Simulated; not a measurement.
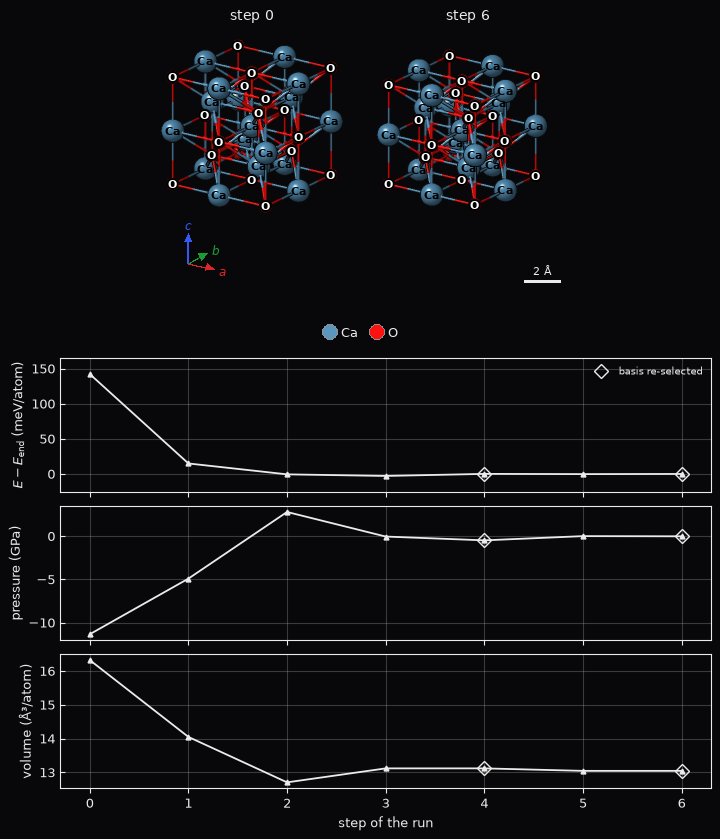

First and last geometry of a relaxation of solid CaO (a generated structure, set up in Fd-3m) (coarse preliminary run), with the history of the run. A ball-and-stick model of the conventional cell (4 times the calculation's cell), seen from a free direction. Lengths and directions refer to the drawn axes.

Computed with DFT PBE, scalar-relativistic, plane waves, PAW. Settings: plane-wave cutoff 420 eV; k-point mesh 6 × 6 × 6; occupations gaussian; smearing width 0.1 eV; no spin polarisation; cell and atoms relaxed; force threshold 0.04 eV/Å; at most 70 steps.

Read the history and describe the run.

It converged. After 4 accepted moves (6 points after the start) the energy has fallen by 142 meV per atom. All forces vanish by symmetry, so only the cell relaxes. Pressure: −11.33 GPa at the start and −0.01 GPa at the end. The SCF was repeated twice at an unchanged geometry on a basis and grid sized afresh for the cell, which shifted the energy by 2.9 meV per atom at most. No atom moves by more than 0.005 Å relative to the cell. The volume changes by −20.1 %, with a = b = c 6.392 → 5.932 Å (−7.2 %). Near-neighbour distances that change, for instance: Ca–O 3.196 → 2.966 Å, Ca–O 2.768 → 2.569 Å, Ca–Ca 2.768 → 2.569 Å. The space group stays Fd-3m (No. 227). Cost: 22 s on 1 thread of AMD EPYC (Zen 3) (shared host), peak memory 0.34 GiB.

| step | E − E(0), meV/atom | pressure, GPa | volume, Å³/atom | note |
| --- | --- | --- | --- | --- |
| 0 | 0.00 | -11.33 | 16.323 |  |
| 1 | -127.42 | -4.90 | 14.050 |  |
| 2 | -142.93 | 2.80 | 12.707 |  |
| 3 | -145.20 | -0.04 | 13.120 |  |
| 4 | -142.26 | -0.48 | 13.120 | same geometry, new basis |
| 5 | -142.59 | 0.01 | 13.046 |  |
| 6 | -142.37 | -0.01 | 13.046 | same geometry, new basis |
